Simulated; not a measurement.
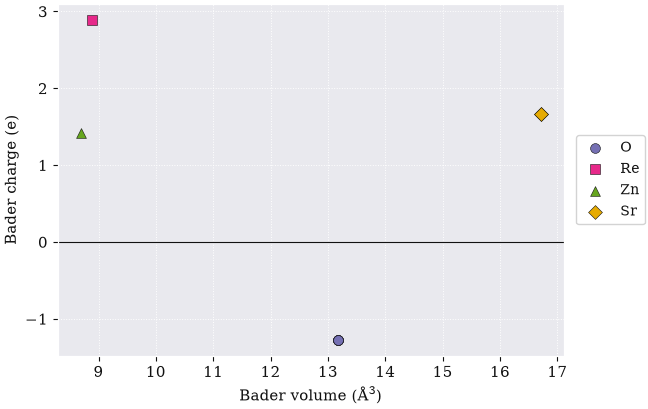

Bader charges of the atoms (positive: electrons lost), against the volumes of their basins.

Structure: Sr$_{2}$ZnReO$_{6}$, space group Fm-3m (No. 225), 10 atoms in the cell.

Computed with an electronic-structure code: DFT with r2SCAN, PAW plane waves, Ueff = 3.04 eV on Re d, spin-polarised, 5×5×5 k mesh, 500 eV cutoff, Fermi-Dirac smearing of 0.1 eV.

What are the charges by element?

The Bader charges are Re +2.89 e, Sr +1.66 e, Zn +1.41 e and O −1.27 e. Summed over the cell, Sr gives up most (3.3 e) and O takes most (7.6 e).

Which atoms take the most room?

Sr has the largest basins, 16.7 Å³ on average, and Zn the smallest, 8.7 Å³.

The structure was built from a prototype or by substitution, so it need not be a known phase. The atoms aren't at rest in this cell (largest force 0.9 eV/Å), so the relaxed material can differ. Spin-orbit coupling is left out, which matters for Re.

Timing: the run behind this (10 atoms in its input) took 2.1 min on 2 threads (processor not recorded). The program was a development build.
